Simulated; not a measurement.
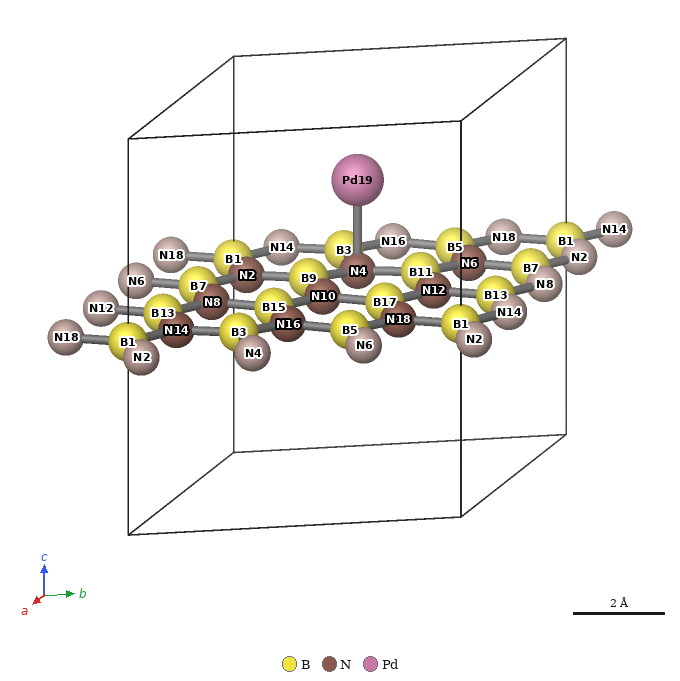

Figure 1. The structure as given in the input (ball-and-stick view of the cell of the calculation, with the vacuum cut short, seen slightly off an axis; neighbours outside the cell are drawn fainter; atoms are numbered from 1 in the order of the input).

**Nudged elastic band of PdB₉N₉ (part 1 of 3)**

PdB₉N₉ (slab, 19 atoms in the cell), computed with DFT PBEsol, scalar-relativistic, plane waves, PAW, no spin polarisation.

It belongs to a series of runs on one base structure; here: band between the two ends. Figures and captions count atoms from 1; the log counts them from 0 in places.

Input file:
```yaml
crystal:
  lattice:
    - [7.53, 0.0, 0.0]
    - [-3.765, 6.521171, 0.0]
    - [0.0, 0.0, 11.0]
  atoms:
    - { symbol: B, position: [-0.01019797, -0.004594, 0.09031015] }
    - { symbol: "N", position: [0.21177953, 0.10580056, 0.09165693] }
    - { symbol: B, position: [-0.01236772, 0.32797935, 0.09690115] }
    - { symbol: "N", position: [0.21227394, 0.44029593, 0.08808086] }
    - { symbol: B, position: [-0.01019744, 0.66272415, 0.09031153] }
    - { symbol: "N", position: [0.2117784, 0.77430622, 0.09165988] }
    - { symbol: B, position: [0.32327404, -0.00420071, 0.09191859] }
    - { symbol: "N", position: [0.54557153, 0.10694817, 0.09284061] }
    - { symbol: B, position: [0.32455259, 0.32797245, 0.09677678] }
    - { symbol: "N", position: [0.54671579, 0.44074163, 0.09172621] }
    - { symbol: B, position: [0.32455123, 0.66490459, 0.09678904] }
    - { symbol: "N", position: [0.54671736, 0.77430258, 0.09173918] }
    - { symbol: B, position: [0.65672177, -0.00420098, 0.09198288] }
    - { symbol: "N", position: [0.878214, 0.10578877, 0.09174254] }
    - { symbol: B, position: [0.65672315, 0.32924933, 0.09197116] }
    - { symbol: "N", position: [0.87821563, 0.44075363, 0.09173453] }
    - { symbol: B, position: [0.65710762, 0.66271802, 0.09034466] }
    - { symbol: "N", position: [0.87890483, 0.77361646, 0.08856837] }
    - { symbol: Pd, position: [0.21119143, 0.43990166, 0.27658146] }
basis:
  ecutwfc: 420.0
kpoints:
  mp_grid: { grid: [2, 2, 1] }
hamiltonian:
  xc: pbesol
scf:
  occupations: { method: fermi_dirac, width: 0.02 }
  lower_state_search: "off"
neb:
  images: 3
  f_tol: 0.05
  initial_path: linear
  max_iterations: 80
  final_atoms:
    - { symbol: B, position: [-0.0099449, -0.00420098, 0.09198288] }
    - { symbol: "N", position: [0.21154733, 0.10578877, 0.09174254] }
    - { symbol: B, position: [-0.00994352, 0.32924933, 0.09197116] }
    - { symbol: "N", position: [0.21154896, 0.44075363, 0.09173453] }
    - { symbol: B, position: [-0.00955905, 0.66271802, 0.09034466] }
    - { symbol: "N", position: [0.21223816, 0.77361646, 0.08856837] }
    - { symbol: B, position: [0.32313536, -0.004594, 0.09031015] }
    - { symbol: "N", position: [0.54511286, 0.10580056, 0.09165693] }
    - { symbol: B, position: [0.32096561, 0.32797935, 0.09690115] }
    - { symbol: "N", position: [0.54560727, 0.44029593, 0.08808086] }
    - { symbol: B, position: [0.32313589, 0.66272415, 0.09031153] }
    - { symbol: "N", position: [0.54511173, 0.77430622, 0.09165988] }
    - { symbol: B, position: [0.65660737, -0.00420071, 0.09191859] }
    - { symbol: "N", position: [0.87890486, 0.10694817, 0.09284061] }
    - { symbol: B, position: [0.65788592, 0.32797245, 0.09677678] }
    - { symbol: "N", position: [0.88004912, 0.44074163, 0.09172621] }
    - { symbol: B, position: [0.65788456, 0.66490459, 0.09678904] }
    - { symbol: "N", position: [0.88005069, 0.77430258, 0.09173918] }
    - { symbol: Pd, position: [0.54452476, 0.43990166, 0.27658146] }
  order_check: true
```

Machine: 1 thread of Intel Xeon @ 2.90GHz (Ice Lake), 16 GiB of memory available, shared host.

Launched with:
```bash
dft run input.yaml --threads 1 --pin off --max-ram 3072MiB --backend cpu --events-out ev --progress --plain --runs-dir out
```

Log:
```
Warning: neb: disabling space-group detection — the band's intermediate images generally break the endpoint symmetry, so no spatial operation reduces the k-mesh or symmetrises the density, except that a semilocal band can use its path's symmetry ahead of convergence; time reversal is kept, so that k and −k are solved as one point where they differ and the mesh holds both, and exact exchange and, on two spinor components, a DFT+U term hold to it where the run has them: on two components no moment then forms, and a state that bears one, which a typed moment (crystal.atoms[].spin; refused beside efield: under a hybrid functional) reaches, can lie lower, under hf by electronvolts; crystal.symmetry.detect: false (a key that needs symmetry detection or time reversal refuses this as the deck is read) with time_reversal: false beside it drops time reversal too
Engine: dft, x86_64-unknown-linux-gnu
Pseudopotentials: kind: paw
Pseudopotential: B, paw, valence charge 3, recommended cutoff 420 eV (normal), B.paw
Pseudopotential: N, paw, valence charge 5, recommended cutoff 420 eV (normal), N.paw
Pseudopotential: Pd, paw, valence charge 18, recommended cutoff 420 eV (normal), Pd.paw
Functional definition: PBEsol
  exchange = pbesol_x
  correlation = pbesol_c
NEB image 0
Crystal: 19 atoms, lattice volume = 540.149 Å³
Basis set: ecut = 420 eV, 10609 PW (Γ), exchange–correlation on 108×108×150 points (8 copies of the dense FFT grid, shifted against one another)
Bands: 64, of which v1, the nominal top of the filled ones, is band 45 counted from 1 (44 counted from 0)
Symmetry: 1 space group operations
k-points: 4
Non-local potential: B, projectors of the file, l = 0: 2, l = 1: 2, l = 2: 1
Non-local potential: N, projectors of the file, l = 0: 2, l = 1: 2, l = 2: 1
Non-local potential: Pd, projectors of the file, l = 0: 2, l = 1: 2, l = 2: 2, l = 3: 1
PAW form: soft (Blöchl's): semilocal exchange-correlation on the pseudo side does not see the compensation charge
PAW frozen core: B, regenerated for the run's functional, and the local potential with it (the file was generated under x = pbe(κ = 0.804, μ = 0.2195149727645171), c = pbe(β = 0.06672455060314922))
PAW frozen core: N, regenerated for the run's functional, and the local potential with it (the file was generated under x = pbe(κ = 0.804, μ = 0.2195149727645171), c = pbe(β = 0.06672455060314922))
PAW frozen core: Pd, regenerated for the run's functional, and the local potential with it (the file was generated under x = pbe(κ = 0.804, μ = 0.2195149727645171), c = pbe(β = 0.06672455060314922))
PAW one-centre angular grid: B, 110 points (default); XC on 64 Gauss nodes
PAW one-centre angular grid: N, 110 points (default); XC on 64 Gauss nodes
PAW one-centre angular grid: Pd, 590 points (default); XC on 64 Gauss nodes
Initial density: superposition of atomic densities (neutral atoms: chi_scale 0, normalization atom), corrected by the library's trained network
Initial wavefunctions: pseudopotential atomic-orbital guess
Functional: x = pbesol(κ = 0.804, μ = 0.12345679012345678), c = pbesol(β = 0.046)
SCF iter   1: F=—  HF=-11707.503911 eV  |F-HF|=—  |Δ(HF+E_count)|=         —  Δρ=6.38e-3  dr2=2.15e-1  ethr=1.77e-3  ⟨swp⟩=10.2  Hψ=1577  notcnv=0  defer=28
preconditioner: auto → Resta (q_TF=auto, 2.024 Å⁻¹)  ε∞=2.3  [insulator: Δε(μ)=1.833 eV  Ē_g=12.903 eV  σ=0.020 eV  W_gap=1.00  n_scr=96 (ndim 8)  ℏωp=14.5 eV  f_vac=0.623  D(μ)=0.00/eV (n_scr^D=0)  ε∞_Penn≈2.3  vacuum switching on, ρ_ref=1.2e-2 e/Å³]
SCF iter   2: F=—  HF=-11707.482293 eV  |F-HF|=—  |Δ(HF+E_count)|=   2.16e-2  Δρ=3.27e-3  dr2=5.95e-2  ethr=2.39e-4  ⟨swp⟩=2.8  Hψ=446  notcnv=0  defer=51
SCF iter   3: F=—  HF=-11707.479607 eV  |F-HF|=—  |Δ(HF+E_count)|=   2.69e-3  Δρ=1.49e-3  dr2=1.46e-2  ethr=6.61e-5  ⟨swp⟩=3.0  Hψ=406  notcnv=0  defer=51
SCF iter   4: F=—  HF=-11707.479412 eV  |F-HF|=—  |Δ(HF+E_count)|=   1.94e-4  Δρ=6.86e-4  dr2=2.42e-3  ethr=1.62e-5  ⟨swp⟩=2.0  Hψ=341  notcnv=0  defer=51
SCF iter   5: F=—  HF=-11707.479890 eV  |F-HF|=—  |Δ(HF+E_count)|=   4.77e-4  Δρ=2.20e-4  dr2=2.41e-4  ethr=2.69e-6  ⟨swp⟩=2.0  Hψ=333  notcnv=0  defer=51
SCF iter   6: F=—  HF=-11707.480122 eV  |F-HF|=—  |Δ(HF+E_count)|=   2.33e-4  Δρ=6.09e-5  dr2=1.90e-5  ethr=2.68e-7  ⟨swp⟩=3.0  Hψ=397  notcnv=0  defer=51
SCF iter   7: F=—  HF=-11707.479972 eV  |F-HF|=—  |Δ(HF+E_count)|=   1.51e-4  Δρ=2.40e-5  dr2=3.02e-6  ethr=2.11e-8  ⟨swp⟩=2.0  Hψ=407  notcnv=0  defer=51
SCF iter   8: F=—  HF=-11707.479972 eV  |F-HF|=—  |Δ(HF+E_count)|=   5.69e-7  Δρ=6.38e-6  dr2=1.34e-7  ethr=3.36e-9  ⟨swp⟩=2.0  Hψ=369  notcnv=0  defer=51
SCF iter   9: F=-11707.479973 eV  HF=-11707.479973 eV  |F-HF|=2.91e-9  |Δ(HF+E_count)|=   3.36e-7  Δρ=2.00e-6  dr2=1.98e-8  ethr=1.11e-10  ⟨swp⟩=5.0  Hψ=866  notcnv=0
SCF 1 converged in 9 iterations: F = -11707.479973 eV  dr2 = 1.98e-8
  greatest PAW one-centre occupation: 0.999 electrons in one spin orbital (limit 2), on the Pd atom at site 18 (counted from 0), in its partial waves of l = 0
NSCF: frozen V_eff on 4 k-points
NEB image 4
SCF iter   1: F=—  HF=-11707.503719 eV  |F-HF|=—  |Δ(HF+E_count)|=         —  Δρ=6.36e-3  dr2=2.14e-1  ethr=1.77e-3  ⟨swp⟩=10.5  Hψ=1585  notcnv=0  defer=29
preconditioner: auto → Resta (q_TF=auto, 2.024 Å⁻¹)  ε∞=2.3  [insulator: Δε(μ)=1.834 eV  Ē_g=12.903 eV  σ=0.020 eV  W_gap=1.00  n_scr=96 (ndim 8)  ℏωp=14.5 eV  f_vac=0.623  D(μ)=0.00/eV (n_scr^D=0)  ε∞_Penn≈2.3  vacuum switching on, ρ_ref=1.2e-2 e/Å³]
SCF iter   2: F=—  HF=-11707.481479 eV  |F-HF|=—  |Δ(HF+E_count)|=   2.22e-2  Δρ=3.16e-3  dr2=5.45e-2  ethr=2.37e-4  ⟨swp⟩=2.8  Hψ=451  notcnv=0  defer=51
SCF iter   3: F=—  HF=-11707.479633 eV  |F-HF|=—  |Δ(HF+E_count)|=   1.85e-3  Δρ=1.48e-3  dr2=1.44e-2  ethr=6.05e-5  ⟨swp⟩=3.0  Hψ=406  notcnv=0  defer=51
SCF iter   4: F=—  HF=-11707.479441 eV  |F-HF|=—  |Δ(HF+E_count)|=   1.93e-4  Δρ=6.96e-4  dr2=2.48e-3  ethr=1.60e-5  ⟨swp⟩=2.0  Hψ=341  notcnv=0  defer=51
SCF iter   5: F=—  HF=-11707.479868 eV  |F-HF|=—  |Δ(HF+E_count)|=   4.27e-4  Δρ=2.25e-4  dr2=2.55e-4  ethr=2.75e-6  ⟨swp⟩=2.8  Hψ=371  notcnv=0  defer=51
SCF iter   6: F=—  HF=-11707.480103 eV  |F-HF|=—  |Δ(HF+E_count)|=   2.35e-4  Δρ=5.86e-5  dr2=1.92e-5  ethr=2.84e-7  ⟨swp⟩=3.0  Hψ=355  notcnv=0  defer=51
SCF iter   7: F=—  HF=-11707.479971 eV  |F-HF|=—  |Δ(HF+E_count)|=   1.31e-4  Δρ=2.04e-5  dr2=2.27e-6  ethr=2.14e-8  ⟨swp⟩=2.0  Hψ=393  notcnv=0  defer=51
SCF iter   8: F=—  HF=-11707.479972 eV  |F-HF|=—  |Δ(HF+E_count)|=   1.16e-6  Δρ=5.40e-6  dr2=1.01e-7  ethr=2.52e-9  ⟨swp⟩=2.0  Hψ=369  notcnv=0  defer=51
SCF iter   9: F=-11707.479973 eV  HF=-11707.479973 eV  |F-HF|=7.53e-10  |Δ(HF+E_count)|=   3.05e-7  Δρ=1.43e-6  dr2=1.07e-8  ethr=1.11e-10  ⟨swp⟩=5.0  Hψ=859  notcnv=0
SCF 2 converged in 9 iterations: F = -11707.479973 eV  dr2 = 1.07e-8
NSCF: frozen V_eff on 4 k-points
NEB end point (image 0): max|allowed force component| = 2.702e-3 eV/Å (the criterion of neb.relax_end_points is 1.000e-2)
NEB end point (image 4): max|allowed force component| = 2.703e-3 eV/Å (the criterion of neb.relax_end_points is 1.000e-2)
NEB image 1
SCF iter   1: F=—  HF=-11707.396045 eV  |F-HF|=—  |Δ(HF+E_count)|=         —  Δρ=6.75e-3  dr2=2.29e-1  ethr=1.77e-3  ⟨swp⟩=11.0  Hψ=1574  notcnv=0  defer=24
preconditioner: auto → Resta (q_TF=auto, 2.024 Å⁻¹)  ε∞=2.3  [insulator: Δε(μ)=1.700 eV  Ē_g=12.877 eV  σ=0.020 eV  W_gap=1.00  n_scr=96 (ndim 8)  ℏωp=14.5 eV  f_vac=0.622  D(μ)=0.00/eV (n_scr^D=0)  ε∞_Penn≈2.3  vacuum switching on, ρ_ref=1.2e-2 e/Å³]
[...]
NEB image 2
preconditioner: auto → Resta (q_TF=auto, 2.024 Å⁻¹)  ε∞=2.3  [insulator: Δε(μ)=1.544 eV  Ē_g=12.862 eV  σ=0.020 eV  W_gap=1.00  n_scr=96 (ndim 8)  ℏωp=14.5 eV  f_vac=0.621  D(μ)=0.00/eV (n_scr^D=0)  ε∞_Penn≈2.3  vacuum switching on, ρ_ref=1.2e-2 e/Å³]
NEB image 3
preconditioner: auto → Resta (q_TF=auto, 2.024 Å⁻¹)  ε∞=2.3  [insulator: Δε(μ)=1.696 eV  Ē_g=12.890 eV  σ=0.020 eV  W_gap=1.00  n_scr=96 (ndim 8)  ℏωp=14.5 eV  f_vac=0.622  D(μ)=0.00/eV (n_scr^D=0)  ε∞_Penn≈2.3  vacuum switching on, ρ_ref=1.2e-2 e/Å³]
NEB iter   1: max|band force component| = 5.409e-1 eV/Å  barrier→ = 0.2775 eV  barrier← = 0.2775 eV  Δτ_max = 0.0415 Å  (42 SCF iters)
NEB image 1
Initial density: handed on by an earlier stage of this run
Initial wavefunctions: those handed on with the density
preconditioner: auto → Resta (q_TF=auto, 2.024 Å⁻¹)  ε∞=2.3  [insulator: Δε(μ)=1.613 eV  Ē_g=12.891 eV  σ=0.020 eV  W_gap=1.00  n_scr=96 (ndim 8)  ℏωp=14.5 eV  f_vac=0.624  D(μ)=0.00/eV (n_scr^D=0)  ε∞_Penn≈2.3  vacuum switching on, ρ_ref=1.2e-2 e/Å³]
NEB image 2
preconditioner: auto → Resta (q_TF=auto, 2.024 Å⁻¹)  ε∞=2.3  [insulator: Δε(μ)=1.422 eV  Ē_g=12.885 eV  σ=0.020 eV  W_gap=1.00  n_scr=96 (ndim 8)  ℏωp=14.5 eV  f_vac=0.624  D(μ)=0.00/eV (n_scr^D=0)  ε∞_Penn≈2.3  vacuum switching on, ρ_ref=1.2e-2 e/Å³]
NEB image 3
preconditioner: auto → Resta (q_TF=auto, 2.024 Å⁻¹)  ε∞=2.3  [insulator: Δε(μ)=1.608 eV  Ē_g=12.891 eV  σ=0.020 eV  W_gap=1.00  n_scr=96 (ndim 8)  ℏωp=14.5 eV  f_vac=0.624  D(μ)=0.00/eV (n_scr^D=0)  ε∞_Penn≈2.3  vacuum switching on, ρ_ref=1.2e-2 e/Å³]
NEB iter   2: max|band force component| = 2.317e-1 eV/Å  barrier→ = 0.2487 eV  barrier← = 0.2487 eV  CI = image 2  Δτ_max = 0.0308 Å  (21 SCF iters)
[... from here on the SCF iterations and repeated set-up lines of each step are left out, up to the last step ...]
NEB image 1
NEB image 2
NEB image 3
NEB iter   3: max|band force component| = 8.346e-2 eV/Å  barrier→ = 0.2409 eV  barrier← = 0.2409 eV  CI = image 2  Δτ_max = 0.0448 Å  (21 SCF iters)
NEB image 1
NEB image 2
NEB image 3
NEB iter   4: max|band force component| = 6.084e-2 eV/Å  barrier→ = 0.2380 eV  barrier← = 0.2380 eV  CI = image 2  Δτ_max = 0.1305 Å  (19 SCF iters)
NEB image 1
NEB image 2
NEB image 3
NEB iter   5: max|band force component| = 6.184e-2 eV/Å  barrier→ = 0.2332 eV  barrier← = 0.2332 eV  CI = image 2  Δτ_max = 0.0653 Å  (21 SCF iters)
NEB image 1
NEB image 2
NEB image 3
NEB iter   6: max|band force component| = 7.514e-2 eV/Å  barrier→ = 0.2306 eV  barrier← = 0.2306 eV  CI = image 2  Δτ_max = 0.0653 Å  (21 SCF iters)
NEB image 1
NEB image 2
NEB image 3
NEB iter   7: max|band force component| = 8.091e-2 eV/Å  barrier→ = 0.2291 eV  barrier← = 0.2291 eV  CI = image 2  Δτ_max = 0.0326 Å  (21 SCF iters)
NEB image 1
NEB image 2
NEB image 3
NEB iter   8: max|band force component| = 5.337e-2 eV/Å  barrier→ = 0.2280 eV  barrier← = 0.2280 eV  CI = image 2  Δτ_max = 0.0327 Å  (19 SCF iters)
```

Cost: the PBEsol path search behind this (19 atoms in its input) needed 5.3 min of wall time on one thread of Intel Xeon Platinum 8375C (Ice Lake). The machine was shared with other jobs. The program was a development build.
